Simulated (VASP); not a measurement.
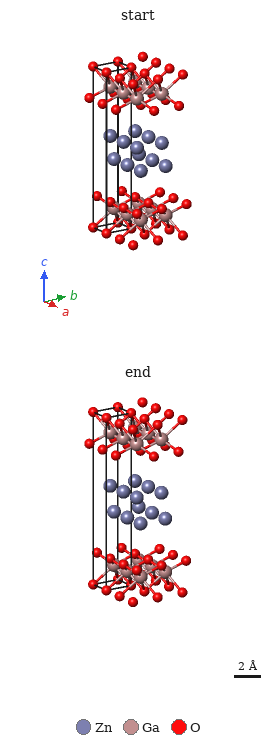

The structure of solid Zn$_{2}$Ga$_{2}$O$_{3}$ (a generated structure, set up in P-3m1) before (top) and after (bottom) a relaxation, at one scale.

The picture is a ball-and-stick view of the cell of the calculation, repeated 3 × 2 × 1 with one cell outlined, seen slightly off an axis.

The run lets cell and atoms move.

Theory: VASP 6.6.1, Kohn-Sham DFT of a periodic cell, PBE, VASP PAW PBE potentials, recommended.

The input:
```
ALGO = Normal ; EDIFF = 1E-6
EDIFFG = -0.01 ; ENCUT = 520
GGA = PE ; IBRION = 2
ISIF = 3 ; ISMEAR = 0
KPAR = 4 ; LASPH = T
LCHARG = F ; LREAL = F
LWAVE = F ; NELM = 120
NSW = 90 ; PREC = Accurate
SIGMA = 0.1
```

Run as
```bash
cat potpaw_PBE.64/Zn/POTCAR potpaw_PBE.64/Ga_d/POTCAR potpaw_PBE.64/O/POTCAR > POTCAR
mpirun -np 4 vasp_std > vasp.out
```

Q: What changed between the two?

A: After 41 geometry steps the energy has fallen by 44.6 meV per cell of the calculation. The largest force component goes from 0.12 to 0.0078 eV/Å. The pressure goes from 1.35 to 0.04 GPa. The largest moves relative to the cell, 0.13 Å, are those of O atoms. Largest moves by element: O 0.13 Å, Ga 0.09 Å, Zn 0.03 Å. The drawn cell changes as follows: a = b 2.996 → 2.980 Å (−0.5 %), c 12.620 → 13.521 Å (+7.1 %); the volume changes by +6.0 %. The space group stays P-3m1 (No. 164).

Limits of the set-up: without a dispersion correction the spacing of layers or molecules that only dispersion holds together is unreliable.

Time and hardware: the PBE cell relaxation behind this (7 atoms in its input) took 27 min on 4 MPI ranks of Intel Xeon Platinum 8559C (Emerald Rapids). The host was shared with other jobs, which can slow a run.
